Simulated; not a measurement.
## Geometry relaxation, with input and output: C

- system: C (P6/mmm, 3 atoms in the cell)
- method: DFT, PBE, all-electron LAPW, scalar-relativistic, no spin polarisation

It belongs to a series of runs on one base structure; here: omega relaxed under pressure, LAPW.

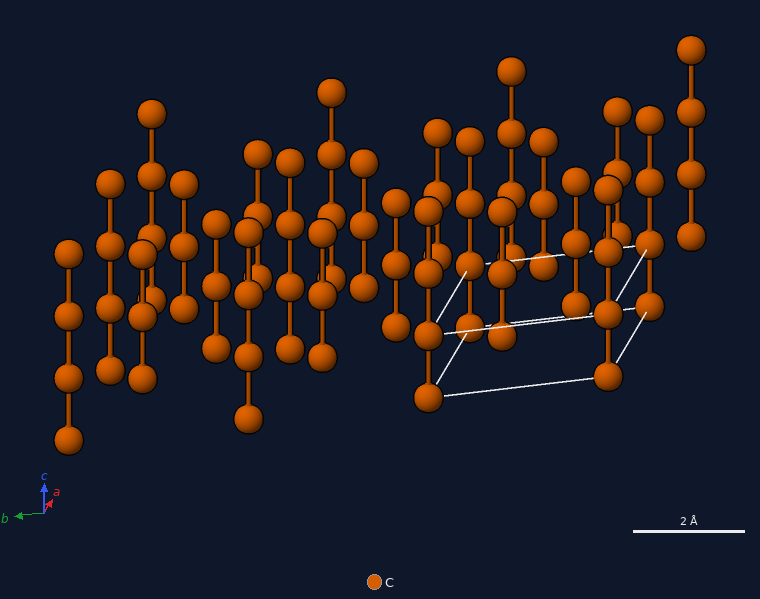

**Figure 1.** The starting structure (ball-and-stick view of the cell of the calculation, repeated 2 × 3 × 3, seen at an oblique angle).

## Key numbers

```json
{"quantity": "outcome", "value": "converged"}
{"quantity": "space group (tolerance 0.01 Å)", "value": "P6/mmm (191)"}
{"quantity": "electrons in bands", "value": "18"}
{"quantity": "free energy", "value": "−3096.1904 eV"}
{"quantity": "Fermi energy", "value": "21.651 eV"}
{"quantity": "pressure", "value": "380.07 GPa"}
{"quantity": "final volume", "value": "12.18 Å³"}
{"quantity": "largest force (length of the vector) at the end", "value": "under 0.001 eV/Å"}
{"quantity": "final cell", "value": "a = 3.404 Å, b = 3.404 Å, c = 1.214 Å, α = 90.00°, β = 90.00°, γ = 120.00°"}
{"quantity": "hardware", "value": "1 thread of Intel Xeon @ 2.50GHz (Skylake/Cascade Lake), 192 GiB of memory available, shared host"}
{"quantity": "wall time", "value": "2.4 min"}
{"quantity": "peak memory", "value": "0.69 GiB"}
```

## Notes

The cell was relaxed to the target pressure of the input; what is minimised is then the enthalpy E + pV.

## Input
```yaml
crystal:
  lattice:
    - [3.4032952489, 0.0, 0.0]
    - [-1.7016476244, 2.9473401421, 0.0]
    - [0.0, 0.0, 1.2145531571]
  atoms:
    - { symbol: C, position: [0.0, 0.0, 0.0] }
    - { symbol: C, position: [0.3333333333, 0.6666666667, 0.5] }
    - { symbol: C, position: [0.6666666667, 0.3333333333, 0.5] }
kpoints:
  mp_grid: { grid: [14, 14, 19] }
scf:
  occupations: { method: fermi_dirac, width: 0.05 }
hamiltonian:
  xc: pbe
  pseudopotentials: { kind: all_electron, lapw: { basis_error: 0.0005 } }
output:
  forces: true
  stress: true
  eigenvalues: true
relax:
  f_tol: 0.005
  max_steps: 12
  cell: { p_target: 380.0, stress_tol: 0.19 }
```

Launch command:
```bash
dft run input.yaml --threads 1 --pin off --max-ram 3584MiB --backend cpu --events-out ev --progress --plain --runs-dir out
```

## Log
```
The last accepted step is kept in [file] (removed where the run ends without a failure and the disk answers)
LAPW: plane waves up to 14.853 Å⁻¹, error target 5.0e-4 eV per atom; small_component_spin mean_spin; C in spheres of 0.589 Å, 6 of its electrons in bands, Dirac shells [] (how accurate: hamiltonian.pseudopotentials.lapw.basis_error, Limitations)
Engine: dft, x86_64-unknown-linux-gnu
Pseudopotentials: kind: all_electron
Pseudopotential: C, LAPW, valence charge 6, lapw/all_electron/scalar/gaussian/C, Koelling and Harmon's equation, gaussian nucleus
Functional definition: PBE
  parameter kappa = 0.804
  parameter beta = 0.06672455060314922
  exchange = pbe_x(kappa = kappa, mu = beta*pi^2/3)
  correlation = pbe_c(beta = beta)
Crystal: 3 atoms, lattice volume = 12.183 Å³
Basis set: ecut = 840.4763136982165 eV, 641 PW (Γ), exchange–correlation at level 2
Bands: 13, of which v1, the nominal top of the filled ones, is band 9 counted from 1 (8 counted from 0)
Symmetry: 24 space group operations
Space group: P6/mmm (ITA 191), of the structure as read, at distance tolerance 2.3e-5 Å
k-points: 240 of 3724
Non-local potential: C, projectors of the file, none
Initial density: superposition of atomic densities (chi_scale 0.1, normalization cell)
Initial wavefunctions: plane waves of lowest kinetic energy (no species holds an atomic orbital)
Functional: x = pbe(κ = 0.804, μ = 0.2195149727645171), c = pbe(β = 0.06672455060314922)
iter 1 solved again at ethr=2.40e-2 eV; its pass at ethr=1.00e-1 eV (dr2=4.33e0 eV) is discarded
SCF iter   1: F=—  HF=-3098.330088 eV  |F-HF|=—  |Δ(HF+E_count)|=         —  Δρ=2.53e-1  dr2=4.34e0  ethr=2.40e-2  ⟨swp⟩=2.0  Hψ=21152  notcnv=0
preconditioner: auto → none  [metal: Δε(μ)=0.015 eV  Ē_g=19.424 eV  σ=0.050 eV  W_gap=0.08  n_scr=6 (ndim 8)  ℏωp=36.9 eV  f_vac=0.000  D(μ)=0.77/eV (n_scr^D=6)  sad-step TF]
SCF iter   2: F=—  HF=-3096.881950 eV  |F-HF|=—  |Δ(HF+E_count)|=    1.45e0  Δρ=1.45e-1  dr2=1.47e0  ethr=2.40e-2  ⟨swp⟩=2.0  Hψ=7924  notcnv=0  defer=1
iter 3 solved again at ethr=6.63e-6 eV; its pass at ethr=8.17e-3 eV (dr2=1.19e-3 eV) is discarded
SCF iter   3: F=—  HF=-3096.194814 eV  |F-HF|=—  |Δ(HF+E_count)|=   6.87e-1  Δρ=7.49e-3  dr2=1.24e-3  ethr=6.63e-6  ⟨swp⟩=3.0  Hψ=16843  notcnv=0  defer=28
SCF iter   4: F=—  HF=-3096.196293 eV  |F-HF|=—  |Δ(HF+E_count)|=         —  Δρ=1.80e-3  dr2=5.98e-4  ethr=6.63e-6  ⟨swp⟩=3.0  Hψ=8417  notcnv=0  defer=1
the basis was enlarged: its passes take 134.3 KiB over the memory plan, 1 of 1 planned eigensolver slots
SCF iter   5: F=—  HF=-3096.196153 eV  |F-HF|=—  |Δ(HF+E_count)|=   1.40e-4  Δρ=8.08e-4  dr2=1.19e-4  ethr=3.32e-6  ⟨swp⟩=3.0  Hψ=7875  notcnv=0
SCF iter   6: F=—  HF=-3096.196124 eV  |F-HF|=—  |Δ(HF+E_count)|=   2.92e-5  Δρ=2.46e-4  dr2=1.00e-5  ethr=6.59e-7  ⟨swp⟩=2.0  Hψ=7029  notcnv=0
SCF iter   7: F=—  HF=-3096.196122 eV  |F-HF|=—  |Δ(HF+E_count)|=   2.17e-6  Δρ=3.44e-5  dr2=1.90e-7  ethr=5.57e-8  ⟨swp⟩=2.0  Hψ=7040  notcnv=0
SCF iter   8: F=-3096.196122 eV  HF=-3096.196122 eV  |F-HF|=3.92e-10  |Δ(HF+E_count)|=   3.17e-8  Δρ=2.84e-6  dr2=7.93e-10  ethr=1.05e-9  ⟨swp⟩=2.8  Hψ=7386  notcnv=0
SCF 1 converged in 8 iterations: F = -3096.196122 eV  dr2 = 7.93e-10
relax step   1: F+E_penalty+E_count = -3096.19612184 eV  Δ(F+E_penalty+E_count) = +0.000e0 eV  max|allowed force component| = 8.095e-18 eV/Å  Δτ_max = 0.0000 Å  P = +379.314 GPa  Ω = 12.183 Å³  (8 SCF iters, accepted)
Crystal: 3 atoms, lattice volume = 12.179 Å³
Basis set: ecut = 840.6469080367632 eV, 641 PW (Γ), exchange–correlation at level 2
Initial density: handed on by an earlier stage of this run
Initial wavefunctions: those handed on with the density
iter 1 solved again at ethr=6.99e-9 eV; its pass at ethr=1.00e-1 eV (dr2=1.26e-6 eV) is discarded
SCF iter   1: F=—  HF=-3096.187353 eV  |F-HF|=—  |Δ(HF+E_count)|=         —  Δρ=2.29e-4  dr2=3.81e-6  ethr=6.99e-9  ⟨swp⟩=4.2  Hψ=17024  notcnv=0
preconditioner: auto → none  [metal: Δε(μ)=0.010 eV  Ē_g=19.188 eV  σ=0.050 eV  W_gap=0.05  n_scr=6 (ndim 8)  ℏωp=36.9 eV  f_vac=0.000  D(μ)=0.88/eV (n_scr^D=6)]
SCF iter   2: F=—  HF=-3096.187351 eV  |F-HF|=—  |Δ(HF+E_count)|=   1.62e-6  Δρ=7.65e-5  dr2=4.32e-7  ethr=6.99e-9  ⟨swp⟩=3.0  Hψ=8123  notcnv=0
iter 3 solved again at ethr=1.78e-10 eV; its pass at ethr=2.40e-9 eV (dr2=3.21e-8 eV) is discarded
SCF iter   3: F=-3096.187351 eV  HF=-3096.187351 eV  |F-HF|=2.99e-8  |Δ(HF+E_count)|=   1.79e-7  Δρ=1.26e-5  dr2=3.23e-8  ethr=1.78e-10  ⟨swp⟩=2.0  Hψ=13781  notcnv=0
SCF 2 converged in 3 iterations: F = -3096.187351 eV  dr2 = 3.23e-8
relax step   2: F+E_penalty+E_count = -3096.18735104 eV  Δ(F+E_penalty+E_count) = +8.771e-3 eV  max|allowed force component| = 5.011e-18 eV/Å  Δτ_max = 0.0000 Å  P = +380.029 GPa  Ω = 12.179 Å³  (3 SCF iters, accepted)
Crystal: 3 atoms, lattice volume = 12.180 Å³
Basis set: ecut = 840.5880453510155 eV, 641 PW (Γ), exchange–correlation at level 2
iter 1 solved again at ethr=1.42e-9 eV; its pass at ethr=1.00e-1 eV (dr2=2.55e-7 eV) is discarded
SCF iter   1: F=—  HF=-3096.190390 eV  |F-HF|=—  |Δ(HF+E_count)|=         —  Δρ=1.19e-4  dr2=1.01e-6  ethr=1.42e-9  ⟨swp⟩=4.7  Hψ=18018  notcnv=0
preconditioner: auto → none  [metal: Δε(μ)=0.010 eV  Ē_g=19.189 eV  σ=0.050 eV  W_gap=0.05  n_scr=6 (ndim 8)  ℏωp=36.9 eV  f_vac=0.000  D(μ)=0.88/eV (n_scr^D=6)]
SCF iter   2: F=—  HF=-3096.190389 eV  |F-HF|=—  |Δ(HF+E_count)|=   4.21e-7  Δρ=4.16e-5  dr2=1.36e-7  ethr=1.42e-9  ⟨swp⟩=3.0  Hψ=8366  notcnv=0
SCF iter   3: F=-3096.190389 eV  HF=-3096.190389 eV  |F-HF|=7.46e-8  |Δ(HF+E_count)|=   3.42e-8  Δρ=2.01e-5  dr2=8.06e-8  ethr=7.55e-10  ⟨swp⟩=3.0  Hψ=8154  notcnv=0
SCF 3 converged in 3 iterations: F = -3096.190389 eV  dr2 = 8.06e-8
relax step   3: F+E_penalty+E_count = -3096.19038930 eV  Δ(F+E_penalty+E_count) = -3.038e-3 eV  max|allowed force component| = 1.542e-18 eV/Å  Δτ_max = 0.0000 Å  P = +380.072 GPa  Ω = 12.180 Å³  (3 SCF iters, accepted)
iter 1 solved again at ethr=4.47e-10 eV; its pass at ethr=1.00e-1 eV (dr2=8.05e-8 eV) is discarded
SCF iter   1: F=—  HF=-3096.190390 eV  |F-HF|=—  |Δ(HF+E_count)|=         —  Δρ=2.01e-5  dr2=8.07e-8  ethr=4.47e-10  ⟨swp⟩=2.6  Hψ=12702  notcnv=0
SCF iter   2: F=-3096.190390 eV  HF=-3096.190390 eV  |F-HF|=2.89e-8  |Δ(HF+E_count)|=   1.40e-8  Δρ=1.22e-5  dr2=3.09e-8  ethr=4.47e-10  ⟨swp⟩=3.0  Hψ=8207  notcnv=0
SCF 4 converged in 2 iterations: F = -3096.190390 eV  dr2 = 3.09e-8
relax step   4: F+E_penalty+E_count = -3096.19038978 eV  Δ(F+E_penalty+E_count) = -4.807e-7 eV  max|allowed force component| = 2.313e-18 eV/Å  Δτ_max = 0.0000 Å  P = +380.072 GPa  Ω = 12.180 Å³  stress off target by 1.09e-1 GPa  SCF on the basis re-selected at this cell (its energy is not comparable with the rows above)  (2 SCF iters)
```

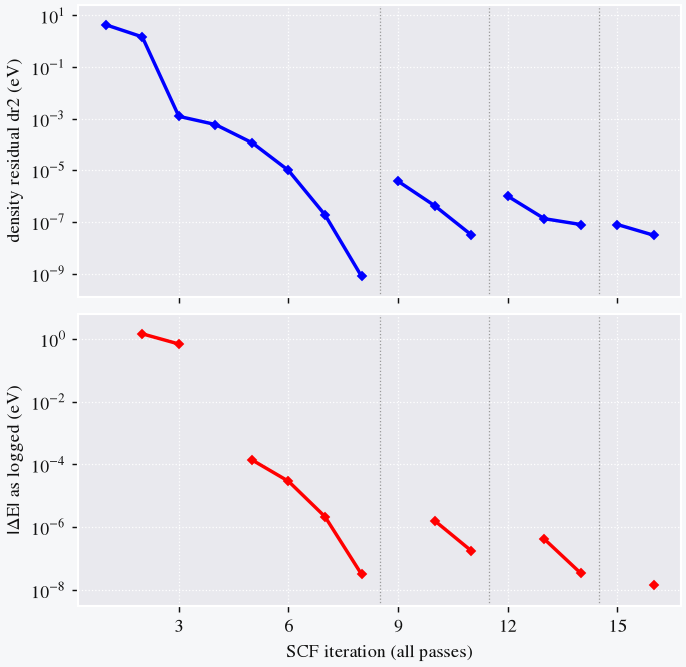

**Figure 2.** Convergence of the self-consistent field: density residual dr2 and size of the energy change against the SCF iteration. The dotted lines part the SCF passes of the relaxation: geometry steps, rejected trials and re-solves on a re-selected basis. The passes take 8, 3, 3 and 2 iterations.

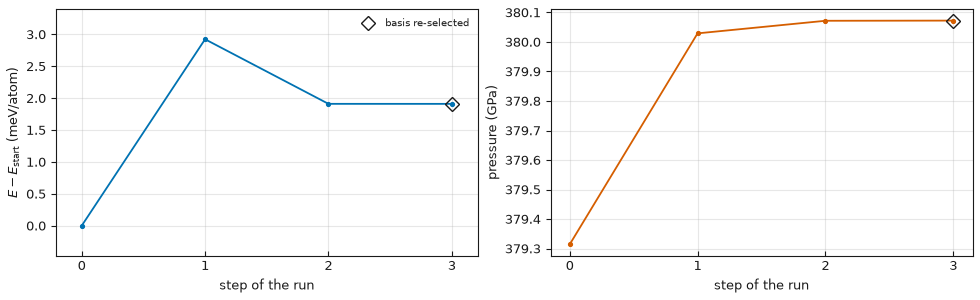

**Figure 3.** Progress of the relaxation, step by step (the first geometry is step 0 here and step 1 in the log). The energy rises by 1.9 meV per atom in 2 geometry steps. All forces vanish by symmetry, so only the cell relaxes. Pressure: 379.31 GPa at the start and 380.07 GPa at the end. The atoms keep their places relative to the cell (all moves are under 0.005 Å). The space group stays P6/mmm (No. 191). A last SCF at the same geometry on a re-selected plane-wave basis shifts the energy by next to nothing (0.0 meV per atom). (Atoms are counted from 1 in the order of the input.)

```
basis re-selected at this cell: Δ(F+E_penalty+E_count) = -4.807e-7 eV, ΔP = +0.001 GPa vs the last step (what re-selecting the basis moved, after the strain that the cell walked since its last selection, with what the two solves' SCF thresholds leave and, on support functions, any second-order correction that the steps lacked; it is no measure of the basis error at this ecutwfc). This SCF's stress stands 1.09e-1 GPa from its target on what of the cell is left free (relax.cell.stress_tol is 1.90e-1 GPa) and its largest allowed force component is 2.31e-18 eV/Å (relax.f_tol is 5.00e-3 eV/Å): within both
SCF converged after 2 iterations
Free energy (F): -3096.190390 eV
Harris-Foulkes:  -3096.190390 eV  (|F-HF|=2.89e-8)
Internal energy: -3096.183409 eV  (E = F + TS)
E sigma→0 (E₀):  -3096.186899 eV
Entropy (-TS):   -0.006981 eV (-2.327 meV/atom)
Fermi energy:    21.650835 eV
--- Per-component energies (eV) ---
  E_band       = -1352.385488
  E_kinetic    = 3170.650048
  E_xc         = -455.124621
  E_electrostatic = -5811.708836  (all electrons and nuclei)
  E_smearing   = -0.006981  (= −TS)
  E_closure    = 0.000000  (closes the sum)
  E_atoms      = -3082.898471  (free atoms, spherical and without spin; not in F)
  Σ components = -3096.190390   (vs F -3096.190390, Δ=0.00e0)
  Basis errors (estimates in eV, not in F): energy 3.4e-4 per atom: plane waves 3.3e-4 (2.1e-4 summed), levels above the bands 9.7e-104, relativity 4.9e-8, radial functions 5.6e-6, core shells 0.0e0; eigenvalues (radial functions only) 4.8e-7; not estimated: angular momenta, meshes, grids; target (lapw.basis_error) 5.0e-4; muffin-tin radii C 0.589 Å
--- Forces (eV/Å), atoms counted from 1 ---
  atom   1  C      0.00000000    -0.00000000     0.00000000
  atom   2  C      0.00000000    -0.00000000     0.00000000
  atom   3  C     -0.00000000    -0.00000000     0.00000000
  max |Σ_I F_I| component: 1.16e-18 eV/Å
--- Stress (GPa, compression-positive) ---
      380.108992      -0.000000       0.000000
       -0.000000     380.108992       0.000000
        0.000000       0.000000     379.999007
  P = ⅓ Tr σ = 380.0723 GPa (3800.723 kbar)
--- Band table (eV; the first three rows and the last of 240) ---
  k-point 0: bands = ["-245.2597", "-245.1194", "-245.1191", "-5.7937", "6.5903", "6.6479", "8.5200", "8.5200", "8.5416", "8.5416", "23.9858", "23.9858", "46.0380"]
  k-point 1: bands = ["-245.2567", "-245.1164", "-245.1161", "-5.5897", "6.6855", "6.7438", "8.7921", "8.7921", "8.8130", "8.8130", "24.2336", "24.2336", "45.3085"]
  k-point 2: bands = ["-245.2481", "-245.1079", "-245.1076", "-4.9820", "6.9638", "7.0245", "9.6076", "9.6076", "9.6260", "9.6260", "24.9723", "24.9723", "43.3465"]
  k-point 239: bands = ["-245.1510", "-245.0105", "-245.0105", "8.7003", "8.7585", "9.0516", "24.6578", "24.8625", "26.1902", "28.5596", "30.3429", "30.6597", "35.6156"]
--- Relaxed structure (3 steps of the walk, 3 accepted, 1 SCFs on fresh bases) ---
  F+E_penalty+E_count = -3096.19038978 eV   max|allowed force component| = 2.313e-18 eV/Å   (the final SCF, on the basis selected at the relaxed cell)
  cell:  # Å, volume = 12.1804 Å³
    - [3.4036252943685152, -2.887023914715672e-11, -1.7803470084338066e-34]
    - [-1.7018126471592554, 2.9476259699008573, -1.9879012046383134e-34]
    - [-6.353624712900233e-35, -1.1860099464080432e-34, 1.2140755168830186]
  atoms:
    - { symbol: C, position: [-6.901572619846453e-39, 1.1344562264396277e-36, -5.161818704876457e-37] }
    - { symbol: C, position: [0.3333333333333333, 0.6666666666666666, 0.49999999999999994] }
    - { symbol: C, position: [0.6666666666666666, 0.33333333333333337, 0.49999999999999994] }
```

## Trajectory as extended XYZ (Å, eV, eV/Å), 4 frames, from step=1 to step=4
```
3
Lattice="3.4033 0.0000 0.0000 -1.7016 2.9473 0.0000 0.0000 0.0000 1.2146" Properties=species:S:1:pos:R:3:forces:R:3 step=1 energy=-3096.19612 pressure_GPa=379.31
C     0.0000    0.0000    0.0000    0.0000   0.0000   0.0000
C     0.0000    1.9649    0.6073    0.0000   0.0000   0.0000
C     1.7016    0.9824    0.6073    0.0000   0.0000   0.0000
3
Lattice="3.4033 0.0000 0.0000 -1.7016 2.9473 0.0000 0.0000 0.0000 1.2142" Properties=species:S:1:pos:R:3:forces:R:3 step=2 energy=-3096.18735 pressure_GPa=380.03
C     0.0000    0.0000    0.0000    0.0000   0.0000   0.0000
C     0.0000    1.9649    0.6071    0.0000   0.0000   0.0000
C     1.7016    0.9824    0.6071    0.0000   0.0000   0.0000
3
Lattice="3.4036 0.0000 0.0000 -1.7018 2.9476 0.0000 0.0000 0.0000 1.2141" Properties=species:S:1:pos:R:3:forces:R:3 step=3 energy=-3096.19039 pressure_GPa=380.07
C     0.0000    0.0000    0.0000    0.0000   0.0000   0.0000
C     0.0000    1.9651    0.6070    0.0000   0.0000   0.0000
C     1.7018    0.9825    0.6070    0.0000   0.0000   0.0000
3
Lattice="3.4036 0.0000 0.0000 -1.7018 2.9476 0.0000 0.0000 0.0000 1.2141" Properties=species:S:1:pos:R:3:forces:R:3 step=4 energy=-3096.19039 pressure_GPa=380.07
C     0.0000    0.0000    0.0000    0.0000   0.0000   0.0000
C     0.0000    1.9651    0.6070    0.0000   0.0000   0.0000
C     1.7018    0.9825    0.6070    0.0000   0.0000   0.0000
```
